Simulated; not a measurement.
System: CaCrO$_{3}$, space group Pm-3m, 5 atoms in the cell.

```yaml
crystal:
  lattice:
    - [3.80719, 0.00000, 0.00000]
    - [0.00000, 3.80719, 0.00000]
    - [0.00000, 0.00000, 3.80719]
  atoms:
    - { symbol: Cr, position: [0.00000, 0.00000, 0.00000] }
    - { symbol: O, position: [0.50000, 0.00000, 0.00000] }
    - { symbol: O, position: [0.00000, 0.50000, 0.00000] }
    - { symbol: O, position: [0.00000, 0.00000, 0.50000] }
    - { symbol: Ca, position: [0.50000, 0.50000, 0.50000] }
```

Computed with an electronic-structure code: DFT with r2SCAN, PAW plane waves, Ueff = 6.44 eV on Cr d, spin-polarised, 6×6×6 k mesh, 500 eV cutoff.

How will the Cr d shell be filled?

Counting eigenvalues over 0.6 as filled, Cr has 3 filled d states (d³), 3 up and 0 down; the eigenvalues sum to 4.2. The small eigenvalues come from mixing with neighbours' orbitals.

The structure was built from a prototype or by substitution, so it need not be a known phase.

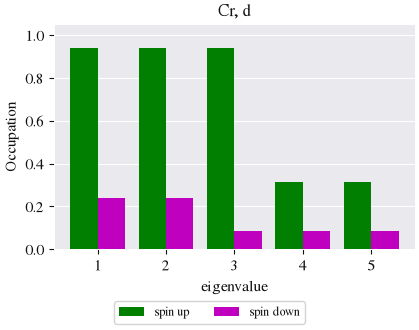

Eigenvalues of the local occupation matrix of the d shell (Löwdin-orthogonalised atomic projectors).

The run behind this (5 atoms in its input) took 54 s of wall time on one thread (processor not recorded). The program was a development build.
